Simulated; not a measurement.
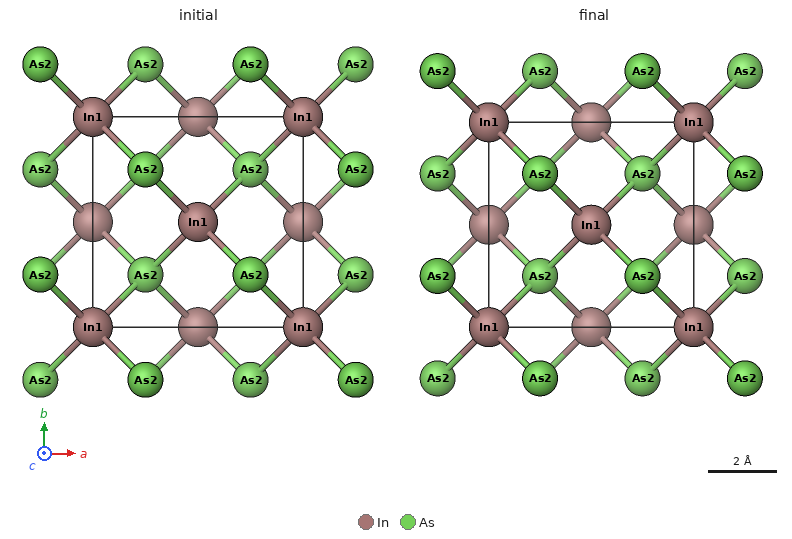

The structure of a crystal of InAs (built on the zincblende type) before (left) and after (right) a relaxation, at one scale.

Style: ball-and-stick. Shown: the conventional cell (4 times the calculation's cell), along the c axis. Lengths and directions refer to the drawn axes.

Method: DFT, LDA, plane waves, PAW. Set-up: plane-wave cutoff 420 eV; k-point mesh 6 × 6 × 6; occupations fermi dirac; smearing width 0.02 eV; no spin polarisation; cell and atoms relaxed; force threshold 0.005 eV/Å.

Q: What changed between the two?

A: The atoms keep their places relative to the cell (all moves are under 0.005 Å). Cell: a = b = c 6.189 → 6.029 Å (−2.6 %). Volume −7.5 %. Some distances before and after: In1–As2 2.680 → 2.611 Å. The space group stays F-43m (No. 216). After 3 accepted moves (4 points after the start) the energy has fallen by 59.2 meV per cell of the calculation. All forces vanish by symmetry, so only the cell relaxes. Pressure: −3.92 GPa at the start and −0.02 GPa at the end. The SCF was repeated once at an unchanged geometry on a basis and grid sized afresh for the cell, which shifted the energy by 0.6 meV per cell of the calculation at most. Cost: 2.5 s on 4 threads of Arm Neoverse V1, with other jobs on the host, peak memory 0.34 GiB.
